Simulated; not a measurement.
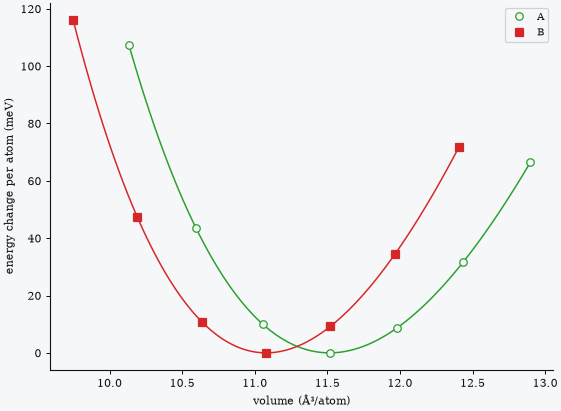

The figure compares two calculations of the energy against volume, each curve from its own zero. The first is for Cu, space group P6/mmm (No. 191).

The cell holds 3 atoms.

How it was computed, with an electronic-structure code: plane-wave DFT, scalar-relativistic PAW made under PBE with cores redone for the functional, no dispersion; the given relaxed cell is scaled uniformly, energy at zero smearing counts from the unscaled cell, pressure at the given Fermi-Dirac smearing is positive in compression. Level: PBEsol, no spin polarisation.

wave cutoff 420 eV; smearing width 0.1 eV; k mesh 10×10×14.

In the second, the level changes from PBEsol to LDA, each curve being scaled from that level's own relaxed cell. The second calculation uses k mesh 10×10×15.

> Which of A and B is the second calculation, and what did the change do?

B. The equilibrium volume falls from 11.52 to 11.08 Å³/atom (−3.8 %) and the bulk modulus rises from 161 to 181 GPa (+12 %).

V0 and the bulk modulus come from third-order Birch–Murnaghan fits.

Timing: 14 timed runs behind this (inputs of 3 atoms) took 1.5 to 3.3 s of wall time each (median 2.3 s), on 2 threads of Arm Neoverse V2 (where recorded). Some hosts were shared with other jobs. The program was a development build.
